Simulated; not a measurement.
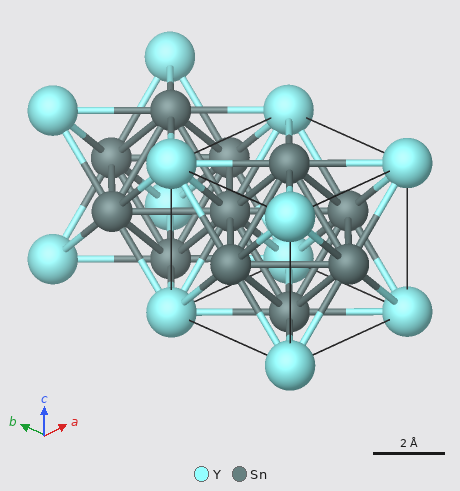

The starting point is crystalline YSn₃ (built on the AuCu3 type). The picture is a ball-and-stick view of the cell of the calculation, repeated 1 × 2 × 1 with one cell outlined, seen from a free direction.

Level of theory: DFT PBE, scalar-relativistic, plane waves, PAW. Settings: plane-wave cutoff 420 eV; k-point mesh 8 × 8 × 8; occupations gaussian; smearing width 0.05 eV; no spin polarisation.

Now this is done to it. The cell is strained by +0.4 % along [2 2 1], −0.9 % along [1 −2 1], −1.5 % along [2 0 −3] (volume −2.0 %) and atoms are displaced by up to 0.19 Å (root mean square over those that move 0.15 Å) relative to the cell: Sn2 0.15 Å roughly along [1 0 −3], Y1 0.19 Å along [1 1 1]. No relaxation follows.

Input
```yaml
crystal:
  lattice:
    - [4.7045165072, 0.0259921177, 0.0289548543]
    - [0.0259921177, 4.7055697257, 0.0106416992]
    - [0.0289548543, 0.0106416992, 4.6714051359]
  atoms:
    - { symbol: "Y", position: [0.0232344865, 0.024419762, 0.021679631] }
    - { symbol: Sn, position: [0.0074667192, 0.4982258021, 0.4684465549] }
    - { symbol: Sn, position: [0.4983344261, 0.478055804, 0.0016585179] }
    - { symbol: Sn, position: [0.4709643681, -0.0007013681, 0.5082152962] }
basis:
  ecutwfc: 420
  ecutrho_ratio: 4
kpoints:
  mp_grid: { grid: [8, 8, 8] }
hamiltonian:
  xc: pbe
scf:
  occupations: { method: gaussian, width: 0.05 }
output:
  forces: true
  stress: true
  eigenvalues: true
```

Run as
```bash
dft run input.yaml --threads 2 --pin off --max-ram 2662MiB --backend cpu --events-out ev --progress --plain --runs-dir out
```

Question: Predict the response.

Answer: It costs 76.1 meV per atom. The pressure goes from 0.0 to 2.7 GPa. The principal stresses (compression positive) are 3.4 GPa along [0 1 1], 2.5 GPa along [3 1 −1], 2.2 GPa along [2 −3 3]. The largest force is 1.4 eV/Å, on Y1, along [−1 −1 −1]. The forces mostly point back along the displacements (cosine −0.94). Some distances before and after: Sn–Y 3.341 → 3.061 to 3.589 Å, Sn–Sn 3.341 → 3.157 to 3.469 Å. The space group (tolerance 0.01 Å) goes from Pm-3m (No. 221) to P1 (No. 1).

Drawn alike, the variant:

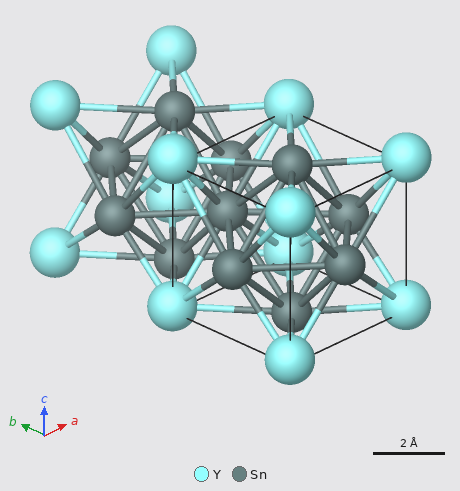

Timing: of two timed runs behind this (PBE single point; inputs of 4 atoms), the shorter took 3.3 s of wall time and the longer 36 s, on 2 threads of Arm Neoverse V1. The hosts were shared with other jobs. The program was a development build.
